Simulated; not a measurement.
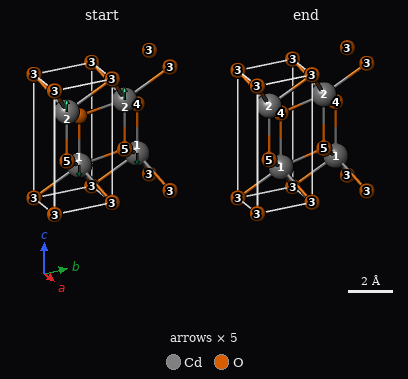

The structure of solid Cd2O3 (built on the A-type sesquioxide_164 type) (coarse preliminary run) before (left) and after (right) a relaxation, at one scale. The green arrows give the displacements (the part carried along by the change of the cell is left out), magnified 5 times.

A ball-and-stick model of the cell of the calculation, repeated 1 × 2 × 1 with one cell outlined, seen slightly off an axis.

Case: A-type sesquioxide type (P-3m1, No. 164).

All numbers below come from DFT r2SCAN, scalar-relativistic, plane waves, PAW. (plane-wave cutoff 500 eV; k-point mesh 6 × 6 × 4; occupations gaussian; smearing width 0.1 eV; no spin polarisation; cell and atoms relaxed; force threshold 0.04 eV/Å; at most 70 steps)

**Describe what moved and what it gained.**

The energy falls by 38.5 meV per atom in 5 accepted moves (7 points after the start). Largest force component: 0.39 eV/Å at the start, 0.0019 eV/Å at the end. The pressure goes from −6.62 to 0.07 GPa. The line search rejected the trial step at point 5 of the run, counted from 0. The SCF was repeated once at an unchanged geometry on a basis and grid sized afresh for the cell, which shifted the energy by 0.7 meV per atom at most. The largest moves relative to the cell, 0.12 Å, are those of Cd1 and Cd2. Cd2 goes along +c. Largest moves by element: Cd 0.12 Å, O 0.02 Å. Cell: a = b 3.710 → 3.514 Å (−5.3 %), c 5.772 → 5.955 Å (+3.2 %). Volume −7.4 %. Among the contacts that change: Cd1–O4 2.309 → 2.522 Å, Cd1–O3 2.567 → 2.428 Å, Cd1–O5 2.234 → 2.168 Å. Among the angles between lasting bonds that change: Cd1–O4–Cd2 106.5° → 110.6°, Cd2–O4–Cd2 112.3° → 108.3°. The space group stays P-3m1 (No. 164).

Cost: the r2SCAN cell relaxation behind this (5 atoms in its input) took 2.7 min of wall time on one thread (processor not recorded). Command: `dft run input.yaml --threads 1 --pin off --max-ram 2560MiB --backend cpu --events-out ev --progress --plain --runs-dir out`. The program was a development build.
